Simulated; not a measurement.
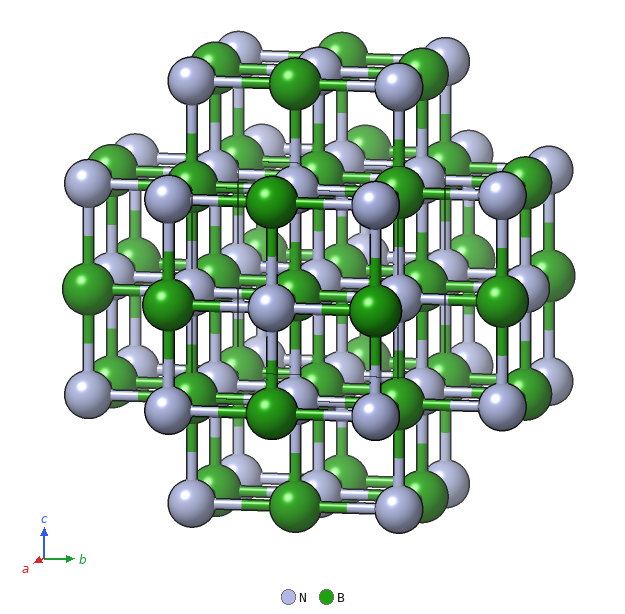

An orthographic ball-and-stick view of the structure, slightly off an axis. One drawn cell (a repeat of the simulation cell) is framed, with atoms on its boundary repeated. The bonded neighbours beyond the faces are included.

BN, a = 3.492 Å, b = 3.492 Å, c = 3.492 Å, α = 90.00°, β = 90.00°, γ = 89.07°. Strictly the space group is Immm (No. 71, within 0.01 Å). It is a distorted form of a face-centred cubic structure, space group Fm-3m (No. 225) within 0.25 Å: rock salt (NaCl type). The initial geometry was a structure type filled with these elements by a generator (whether the compound takes this form wasn't checked). The cell was then strained or its atoms displaced on purpose. A calculation with the program used it as input.

This one geometry was computed with an electronic-structure code (DFT, plane waves, PAW) at three levels of theory: r2SCAN, PBE and HSE06. It was relaxed with r2SCAN and then strained.

### Which level gives the highest pressure at this volume, and what does that say about its equilibrium volume?

Highest: PBE (4.0 GPa), which points to the largest equilibrium volume. Lowest, with the smallest volume: HSE06 (-8.3 GPa). Levels within 0.5 GPa of each other can't be told apart.

### How does the band gap change with the level of theory?

PBE: a gap of 1.05 eV, indirect; r2SCAN: a gap of 1.18 eV, indirect; HSE06: a gap of 2.03 eV, indirect.

### Collect the results in a table.

| level | cutoff (eV) | k-mesh of the run's cell | gap (eV) | pressure (GPa) |
| --- | --- | --- | --- | --- |
| r2SCAN | 500 | 12×12×12 | 1.18 | 0.1 |
| PBE | 420 | 12×12×12 | 1.05 | 4.0 |
| HSE06 | 420 | 8×8×8 | 2.03 | -8.3 |

Gaps are taken on the k-mesh, the band path or extra points of each run.

Wall times with 2 atoms in the input: PBE single point, 1.5 s; r2SCAN single point, 3 s; HSE06 single point, 24 s. They ran on 4 threads of Arm Neoverse N1. Launch command: `dft run input.yaml --threads 4 --pin off --max-ram 3686MiB --backend cpu --events-out ev --progress --plain --runs-dir out`. The times give a sense of scale, and aren't a controlled comparison. The hosts were shared, and the program was a development build.
